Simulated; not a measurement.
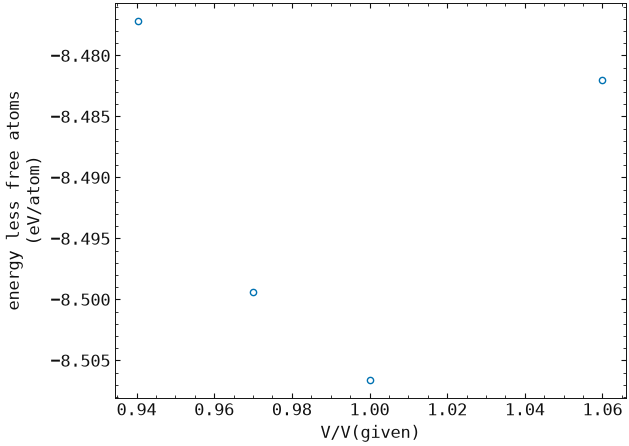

Plotted: energy less free atoms against V/V(given) for ZrC, space group F-43m (No. 216) (cell built by us, not taken from a database).

The given structure:
```
CELL_PARAMETERS angstrom
0.00000 2.54518 2.54518
2.54518 0.00000 2.54518
2.54518 2.54518 0.00000
ATOMIC_POSITIONS crystal
Zr 0.00000 0.00000 0.00000
C 0.25000 0.25000 0.25000
```

Computed with an electronic-structure code: periodic Kohn-Sham DFT of a crystal at fixed atoms, scaled to the stated factor times the given cell, energy less spherical unpolarised free atoms. Level: PBE.

- method: all-electron LAPW
- relativity: scalar
- k mesh: 11×11×11
- occupations: Fermi–Dirac
- smearing width: 0.03 eV
- basis error target: 1 (meV/atom)
- nucleus: Gaussian

V(given) is 16.49 Å³/atom.

The point at V/V(given) 1.030 is left out of the plot. What does the calculation give there?

| V/V(given) | energy less free atoms (eV/atom) |
| --- | --- |
| 1.030 | −8.5002 |

Time and hardware: 5 timed runs behind this (inputs of 2 atoms) needed 15 to 23 s of wall time each (median 16 s), on one thread (processor not recorded). The program was a development build.
